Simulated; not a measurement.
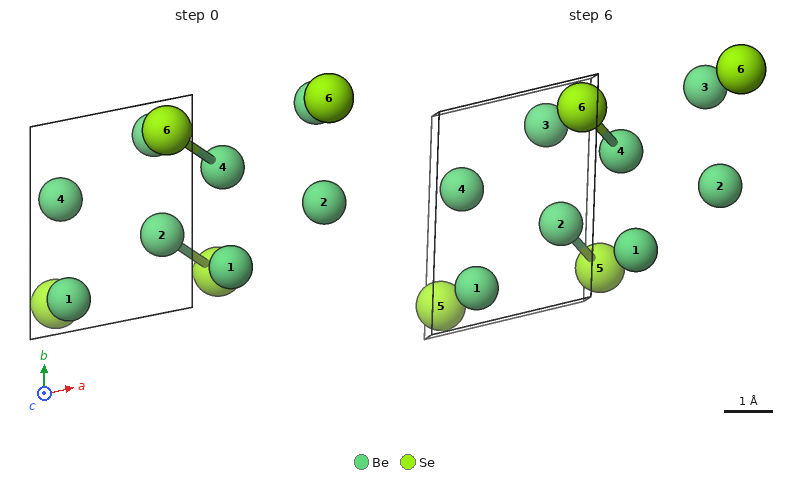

The structure of a crystal of Be2Se (a generated structure, set up in P-1) (coarse preliminary run) before (left) and after (right) a relaxation, at one scale.

Style: ball-and-stick. Shown: the cell of the calculation, repeated 2 × 1 × 1 with one cell outlined, along the c axis.

Level of theory: DFT PBE, scalar-relativistic, plane waves, PAW. (plane-wave cutoff 420 eV; k-point mesh 6 × 4 × 4; occupations gaussian; smearing width 0.1 eV; no spin polarisation; cell and atoms relaxed; force threshold 0.04 eV/Å; at most 70 steps)

**Summarise the run.**

The largest moves relative to the cell, 0.27 Å, are those of Se5 and Se6. Se6 goes roughly along [3 1 0]. By element the largest moves are Se 0.27 Å, Be 0.19 Å. Cell: a 3.589 → 3.586 Å (−0.1 %), b 4.920 → 5.156 Å (+4.8 %), c 5.817 → 5.839 Å (+0.4 %), α 65.4° → 64.5°, β 75.6° → 72.1°, γ 74.0° → 69.7°. Volume +1.3 %. Some distances before and after: Be2–Se5 2.377 → 2.353 Å, Be1–Se6 2.234 → 2.256 Å, Be1–Se5 2.316 → 2.334 Å, Be2–Se6 2.415 → 2.408 Å. Bond angles that change, for instance: Be1–Se6–Be4 123.3° → 112.4°, Be1–Se6–Be3 75.2° → 85.0°, Se5–Be1–Se6 104.8° → 95.0°. The space group, which depends on the tolerance, stays P-1 (No. 2). Over 5 accepted moves (6 points after the start) the energy falls by 32.0 meV per atom. The largest force component goes from 0.36 to 0.0042 eV/Å. The pressure goes from 0.27 to 0.00 GPa. The SCF was repeated once at an unchanged geometry on a basis and grid sized afresh for the cell, which shifted the energy by 0.1 meV per atom at most. Cost: 49 s on 1 thread of AMD EPYC 7R43 64-Core Processor (Zen 3), with other jobs on the host, peak memory 0.47 GiB.
